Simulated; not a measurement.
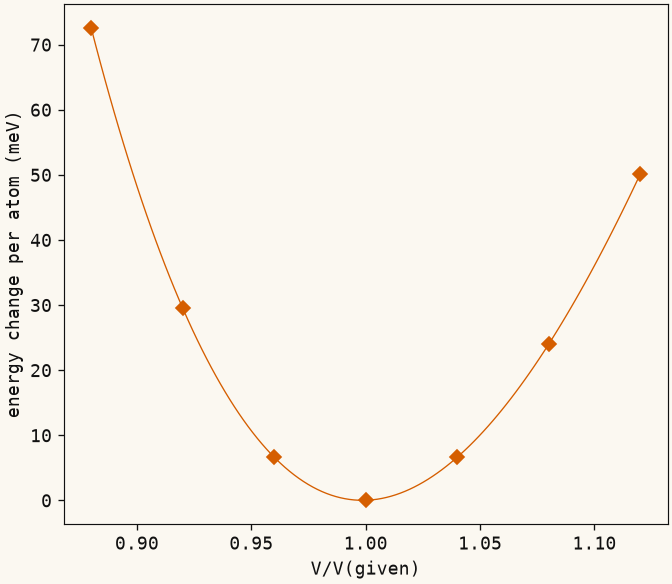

The plot gives the computed energy change per atom against V/V(given) for Se, space group Fd-3m (No. 227).

The given structure:
```
Se
1.0
     0.00000    3.11199    3.11199
     3.11199    0.00000    3.11199
     3.11199    3.11199    0.00000
Se
2
Direct
  0.12500 0.12500 0.12500
  0.87500 0.87500 0.87500
```

Computed with an electronic-structure code: plane-wave DFT, scalar-relativistic PAW made under PBE with cores redone for the functional, no dispersion; the given relaxed cell is scaled uniformly, energy at zero smearing counts from the unscaled cell, pressure at the given Fermi-Dirac smearing is positive in compression. Level: PBEsol, no spin polarisation.

```json
{"setting": "wave cutoff", "value": "420 eV"}
{"setting": "smearing width", "value": "0.1 eV"}
{"setting": "k mesh", "value": "10×10×10"}
```

V(given) is 30.14 Å³/atom.

From this curve and the settings, what does the calculation give for the pressure at the same points?

The pressure falls from 7.23 GPa at V/V(given) 0.88 to −3.95 GPa at 1.12, and changes sign near 1.00.

```
V/V(given)  pressure (GPa)
      0.88            7.23
      0.92            4.29
      0.96            1.91
      1.00           -0.04
      1.04           -1.62
      1.08           -2.91
      1.12           -3.95
```

Run times: 7 timed runs behind this (PBEsol equation of state; inputs of 2 atoms) took 1.2 to 2.3 s of wall time each (median 1.7 s), on 2 threads of Arm Neoverse V1. The hosts were shared, so the times are rough. The program was a development build.
